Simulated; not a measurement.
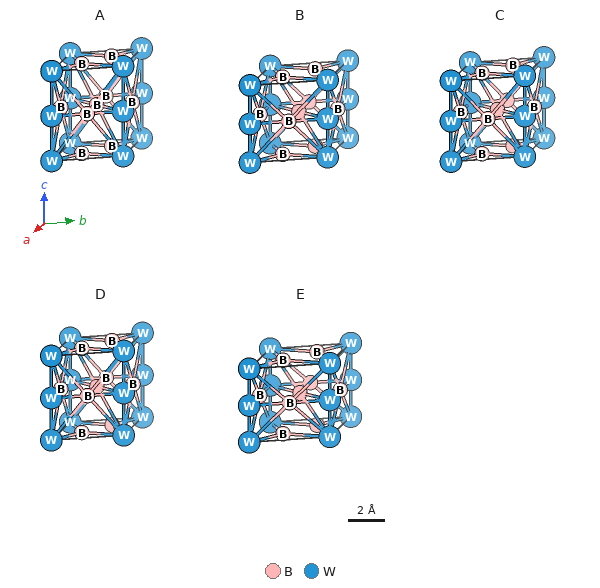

5 geometries from one relaxation of crystalline B₅W₂ (a generated structure, set up in P6/mmm) (coarse preliminary run), in shuffled order. Style: ball-and-stick. Shown: the cell of the calculation, slightly off an axis.

Level of theory: DFT PBE, scalar-relativistic, plane waves, PAW. Settings: plane-wave cutoff 420 eV; k-point mesh 6 × 6 × 4; occupations gaussian; smearing width 0.1 eV; no spin polarisation; cell and atoms relaxed; force threshold 0.04 eV/Å; at most 70 steps.

Question: Put them in the order of the run, from the start to the converged end.

Answer: E, B, C, D, A. They are steps 0, 1, 2, 3, 9, at +963 meV per atom, +574 meV per atom, +214 meV per atom, +65.0 meV per atom relative to the last. The energy falls by 963 meV per atom in 7 accepted moves (9 points after the start). All forces vanish by symmetry, so only the cell relaxes. The pressure goes from −5.43 to 0.04 GPa. At 2 points the geometry stayed and the basis and grid were re-selected for the new cell (energy shift of 5.0 meV per atom at most each time). The atoms keep their places relative to the cell (all moves are under 0.005 Å). Cell: a = b 4.730 → 4.194 Å (−11.3 %), c 4.290 → 5.240 Å (+22.1 %). Volume −4.0 %. Near-neighbour distances that change, for instance: W–W 2.145 → 2.620 Å, B–W 2.731 → 2.421 Å, B–W 2.365 → 2.097 Å, B–W 3.193 → 3.356 Å. The space group stays P6/mmm (No. 191).

Cost: a run of the PBE cell relaxation behind this (7 atoms in its input) took 18 s (wall time) on one thread of Intel Xeon 6975P-C (Granite Rapids), with a peak memory of 0.42 GiB. Command: `dft run input.yaml --threads 1 --pin off --max-ram 2560MiB --backend cpu --events-out ev --progress --plain --runs-dir out`. The host was shared, and the program was a development build.
